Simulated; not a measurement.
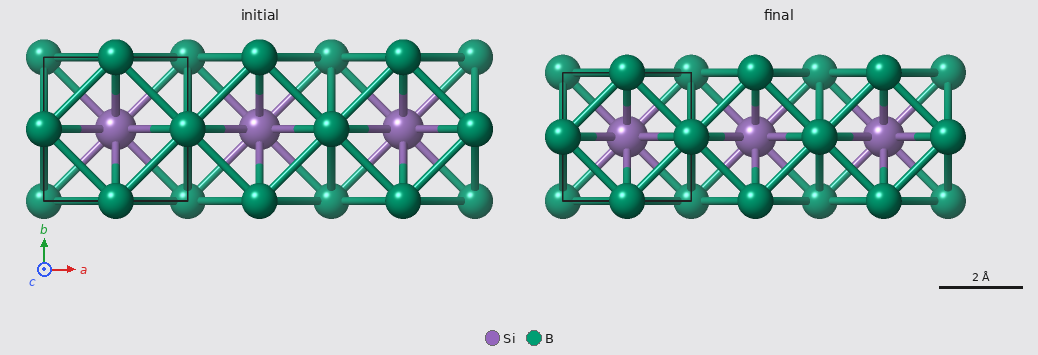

The structure of a crystal of SiB₃ (a generated structure, set up in P4/mmm) (coarse preliminary run) before (left) and after (right) a relaxation, at one scale.

A ball-and-stick model of the cell of the calculation, repeated 3 × 1 × 1 with one cell outlined, seen along the c axis.

These are results of DFT PBE, scalar-relativistic, plane waves, PAW, not measurements. Settings: plane-wave cutoff 420 eV; k-point mesh 6 × 6 × 6; occupations gaussian; smearing width 0.1 eV; no spin polarisation; cell and atoms relaxed; force threshold 0.04 eV/Å; at most 70 steps.

**Describe what moved and what it gained.**

The energy falls by 1.092 eV per cell of the calculation in 7 accepted moves (8 points after the start). All forces vanish by symmetry, so only the cell relaxes. Pressure: −27.51 GPa at the start and −0.19 GPa at the end. The SCF was repeated once at an unchanged geometry on a basis and grid sized afresh for the cell, which shifted the energy by 4.8 meV per cell of the calculation at most. No atom moves by more than 0.005 Å relative to the cell. The volume changes by −24.1 %, with a = b 3.501 → 3.126 Å (−10.7 %), c 3.287 → 3.128 Å (−4.8 %). Some distances before and after: B–B 2.475 → 2.211 Å, B–Si 2.475 → 2.211 Å, B–Si 2.401 → 2.211 Å, B–B 2.401 → 2.211 Å. Among the angles between lasting bonds that change: Si–B–Si 93.6° → 90.0°, Si–B–Si 86.4° → 90.0°. The space group (tolerance 0.01 Å) goes from P4/mmm (No. 123) to Pm-3m (No. 221).

The PBE cell relaxation behind this (4 atoms in its input) took 13 s of wall time on one thread of Arm Neoverse V1, with a peak memory of 0.3 GiB. Launch command: `dft run input.yaml --threads 1 --pin off --max-ram 2048MiB --backend cpu --events-out ev --progress --plain --runs-dir out`. The host was shared, and the program was a development build.
